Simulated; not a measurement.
# Run report: SnH$_{2}$, single-point calculation

SnH$_{2}$ (3 atoms in the cell), computed with DFT, PBE, plane waves, PAW, no spin polarisation.

The structure was built on a prototype by a generator. The geometry comes from this level: r2SCAN. It belongs to a series of runs on one base structure; here: scf.occupations = methfessel_paxton 0.001. Figures and captions count atoms from 1; the log counts them from 0 in places.

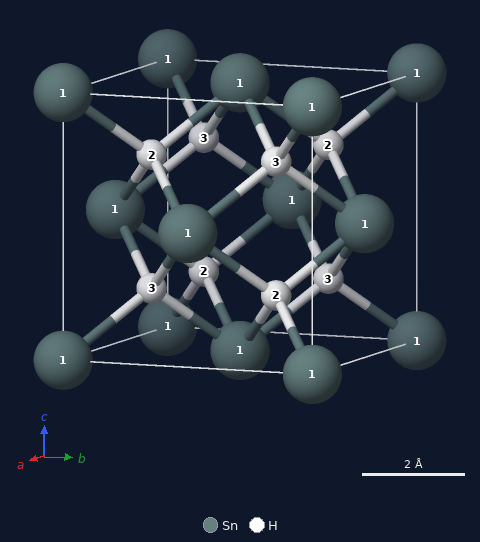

Figure 1. The structure as given in the input (ball-and-stick view of the cell 4 times as large as that of the calculation, set on its symmetry axes, seen slightly off an axis; atoms are numbered from 1 in the order of the input). Near neighbours in the crystal (not all of them lie inside the picture): Sn has 8 H at 2.30 Å; H has 4 Sn at 2.30 Å.

Key numbers

| quantity | value |
| --- | --- |
| outcome | converged |
| space group (tolerance 0.01 Å) | Fm-3m (225) |
| electrons treated | 16 |
| free energy | −6054.4170 eV |
| Fermi energy | 8.206 eV |
| band gap | none (metallic) |
| pressure | 1.67 GPa |
| largest force (length of the vector) | under 0.001 eV/Å |
| hardware | 4 threads of Arm Neoverse N1, 98 GiB of memory available, shared host |
| wall time | 0.59 s (CPU time 1.3 s) |
| peak memory | 0.28 GiB |

Settings noted for this run: scf.occupations = methfessel_paxton 0.001.

Input
```yaml
crystal:
  lattice:
    - [0.0, 2.6545080103, 2.6545080103]
    - [2.6545080103, 0.0, 2.6545080103]
    - [2.6545080103, 2.6545080103, 0.0]
  atoms:
    - { symbol: Sn, position: [0.0, 0.0, 0.0] }
    - { symbol: H, position: [0.25, 0.25, 0.25] }
    - { symbol: H, position: [0.75, 0.75, 0.75] }
kpoints:
  mp_grid: { grid: [6, 6, 6] }
hamiltonian:
  xc: pbe
scf:
  occupations: { method: methfessel_paxton, width: 0.001 }
  n_extra_bands: 4
output:
  forces: true
  stress: true
  eigenvalues: true
```

Run as:
```bash
dft run input.yaml --threads 4 --pin off --max-ram 3686MiB --backend cpu --events-out ev --progress --plain --runs-dir out
```

The program's output
```
scf.n_extra_bands = 4 over 8 filled bands (N_el = 16.0): the run solves 12 bands
Engine: dft, aarch64-unknown-linux-gnu
Pseudopotentials: kind: paw
Pseudopotential: Sn, paw, valence charge 14, recommended cutoff 420 eV (normal), Sn.paw
Pseudopotential: H, paw, valence charge 1, recommended cutoff 420 eV (normal), H.paw
Functional definition: PBE
  parameter kappa = 0.804
  parameter beta = 0.06672455060314922
  exchange = pbe_x(kappa = kappa, mu = beta*pi^2/3)
  correlation = pbe_c(beta = beta)
Crystal: 3 atoms, lattice volume = 37.410 Å³
Basis set: ecut = 420 eV, 725 PW (Γ), exchange–correlation on 54×54×54 points (8 copies of the dense FFT grid, shifted against one another)
Bands: 12, of which v1, the nominal top of the filled ones, is band 8 counted from 1 (7 counted from 0)
Symmetry: 48 space group operations
Space group: Fm-3m (ITA 225), of the structure as read, at distance tolerance 3.3e-5 Å
k-points: 16 of 216
Non-local potential: Sn, projectors of the file, l = 0: 2, l = 1: 2, l = 2: 2, l = 3: 2
Non-local potential: H, projectors of the file, l = 0: 2, l = 1: 1
PAW form: soft (Blöchl's): semilocal exchange-correlation on the pseudo side does not see the compensation charge
PAW one-centre angular grid: Sn, 590 points (default); XC on 64 Gauss nodes
PAW one-centre angular grid: H, 110 points (default); XC on 64 Gauss nodes
Initial density: superposition of atomic densities (neutral atoms: chi_scale 0, normalization atom), corrected by the library's trained network
Initial wavefunctions: pseudopotential atomic-orbital guess
Functional: x = pbe(κ = 0.804, μ = 0.2195149727645171), c = pbe(β = 0.06672455060314922)
SCF iter   1: F=—  HF=-6054.417752 eV  |F-HF|=—  |Δ(HF+E_count)|=         —  Δρ=1.00e-3  dr2=3.62e-4  ethr=1.77e-3  ⟨swp⟩=5.9  Hψ=1106  notcnv=0
preconditioner: auto → none  [insulator: Δε(μ)=0.445 eV  Ē_g=20.177 eV  σ=0.001 eV  W_gap=0.63  n_scr=14 (ndim 8)  ℏωp=24.3 eV  f_vac=0.006  D(μ)=181.16/eV (n_scr^D=5816)  ε∞_Penn≈2.4]
SCF iter   2: F=—  HF=-6054.416984 eV  |F-HF|=—  |Δ(HF+E_count)|=   7.69e-4  S|Δr|=    0.00e0  Δρ=5.99e-4  dr2=8.63e-5  ethr=2.26e-6  ⟨swp⟩=2.7  Hψ=526  notcnv=0  defer=5
SCF iter   3: F=—  HF=-6054.417019 eV  |F-HF|=—  |Δ(HF+E_count)|=   3.54e-5  S|Δr|=    0.00e0  Δρ=1.74e-4  dr2=7.52e-6  ethr=5.39e-7  ⟨swp⟩=2.2  Hψ=377  notcnv=0  defer=5
SCF iter   4: F=—  HF=-6054.417038 eV  |F-HF|=—  |Δ(HF+E_count)|=   1.88e-5  S|Δr|=    0.00e0  Δρ=3.59e-5  dr2=3.94e-7  ethr=4.70e-8  ⟨swp⟩=2.1  Hψ=293  notcnv=0  defer=5
SCF iter   5: F=-6054.417039 eV  HF=-6054.417039 eV  |F-HF|=2.56e-8  |Δ(HF+E_count)|=   1.22e-6  S|Δr|=    0.00e0  Δρ=6.03e-6  dr2=6.59e-9  ethr=6.25e-10  ⟨swp⟩=6.2  Hψ=941  notcnv=0
SCF 1 converged in 5 iterations: F = -6054.417039 eV  dr2 = 6.59e-9
  greatest PAW one-centre occupation: 0.992 electrons in one spin orbital (limit 2), on the Sn atom at site 0 (counted from 0), in its partial waves of l = 2
```

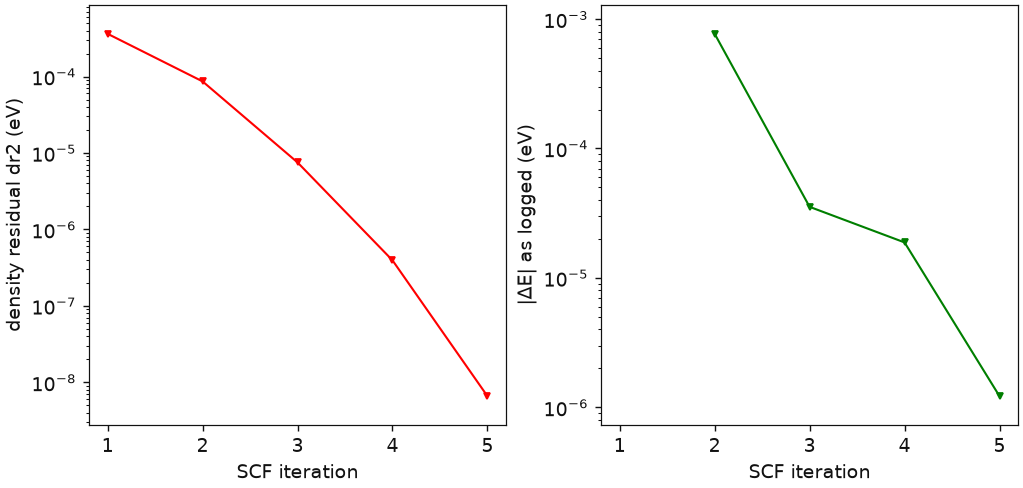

Figure 2. Convergence of the self-consistent field: density residual dr2 and size of the energy change against the SCF iteration. The residual falls at every step.

```
SCF converged after 5 iterations
Stability not checked: this state was not tested for a lower state beside it, because cold or Methfessel-Paxton smearing, or corrected tetrahedra, fill the levels in a way that the test cannot read (fill_not_monotonic; see scf.lower_state_search)
Free energy (F): -6054.417039 eV
Harris-Foulkes:  -6054.417039 eV  (|F-HF|=2.56e-8)
Internal energy: -6054.417010 eV  (E = F + TS)
E sigma→0 (E₀):  -6054.417032 eV
Entropy (-TS):   -0.000029 eV (-0.010 meV/atom)
Fermi energy:    8.206136 eV
--- Per-component energies (eV) ---
  E_band       = -117.060075
  E_kinetic    = 211.594021
  E_local      = -983.906350  (includes V_loc(G=0)·N_el)
  E_nonlocal   = -30.187320
  E_hartree    = 578.299810
  E_xc         = -400.760739
  E_vxc        = -119.294695  (∫ρ·V_xc dr)
  E_paw        = -4134.479382  (= ΣΔE_a)
  E_vpaw       = -351.861810  (= ΣTr[D̂ρ^β])
  E_aug_tail   = -0.002083  (compensation charges beyond the density's cutoff)
  E_ewald      = -1294.974967
  E_smearing   = -0.000029  (= −TS)
  E_closure    = -0.000000  (closes the sum)
  Σ components = -6054.417039   (vs F -6054.417039, Δ=0.00e0)
--- Forces (eV/Å), atoms counted from 1 ---
  atom   1  Sn     0.00000000     0.00000000     0.00000000
  atom   2  H      0.00000000     0.00000000    -0.00000000
  atom   3  H      0.00000000    -0.00000000     0.00000000
  max |Σ_I F_I| component: 1.16e-18 eV/Å
--- Stress (GPa, compression-positive) ---
        1.665900      -0.000000       0.000000
       -0.000000       1.665900       0.000000
       -0.000000       0.000000       1.665900
  P = ⅓ Tr σ = 1.6659 GPa (16.659 kbar)
--- Band table (eV; the first three rows and the last of 16) ---
  k-point 0: bands = ["-13.5811", "-13.5811", "-13.5811", "-13.5535", "-13.5535", "-3.3814", "7.2272", "12.8072", "12.8072", "12.8072", "13.4154", "16.2417"]
  k-point 1: bands = ["-13.5835", "-13.5746", "-13.5746", "-13.5514", "-13.5514", "-2.9451", "6.5416", "9.8581", "12.2277", "12.2277", "13.7268", "17.0215"]
  k-point 2: bands = ["-13.5891", "-13.5752", "-13.5752", "-13.5335", "-13.5335", "-1.6549", "3.8327", "8.8397", "11.5008", "11.5008", "12.6829", "16.4160"]
  k-point 15: bands = ["-13.6037", "-13.5764", "-13.5439", "-13.5362", "-13.5131", "2.0433", "2.2074", "3.7850", "7.5742", "11.3718", "14.7591", "15.5786"]
```
